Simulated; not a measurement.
System: Ni (space group Pm-3m).

How it was computed, with an electronic-structure code: plane-wave DFT, scalar-relativistic PAW made under PBE with cores redone for the functional, no dispersion; the given relaxed cell is scaled uniformly, energy at zero smearing counts from the unscaled cell, pressure at the given Fermi-Dirac smearing is positive in compression. All runs: no spin polarisation.

| setting | value |
| --- | --- |
| smearing width | 0.1 eV |
| k mesh | 15×15×15 |

Settings that differ: r2SCAN: wave cutoff 500 eV; PBE: wave cutoff 420 eV; V(given) differs: r2SCAN 12.04 Å³/atom, PBE 12.59 Å³/atom.

What does the calculation give for the energy change per atom against V/V(given), with one curve for each functional? The cases: r2SCAN; PBE.

The fitted equilibrium volumes, smallest first, are r2SCAN 12.01, PBE 12.54 Å³/atom. The fitted bulk moduli, smallest first, are PBE 148, r2SCAN 166 GPa.

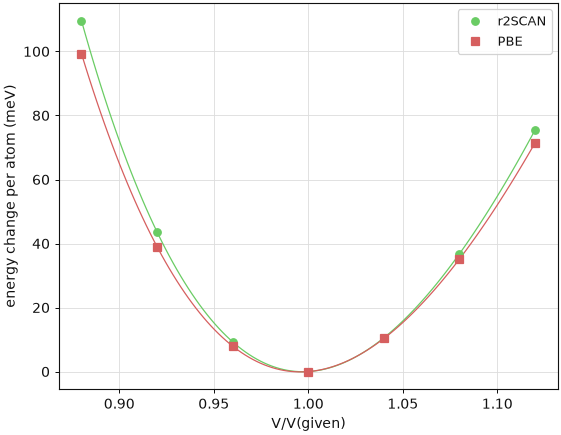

Limits of the calculation: held non-magnetic: a magnetic state may lie lower.

Wall-clock times: PBE equation of state (7 runs), 1.9 to 3.4 s each; r2SCAN equation of state (7 runs), 4.8 to 8.7 s each. They ran on one thread of Intel Xeon Platinum 8259CL (Skylake/Cascade Lake). Each time covers all that its run computed. The hosts were shared with other jobs. The program was a development build.
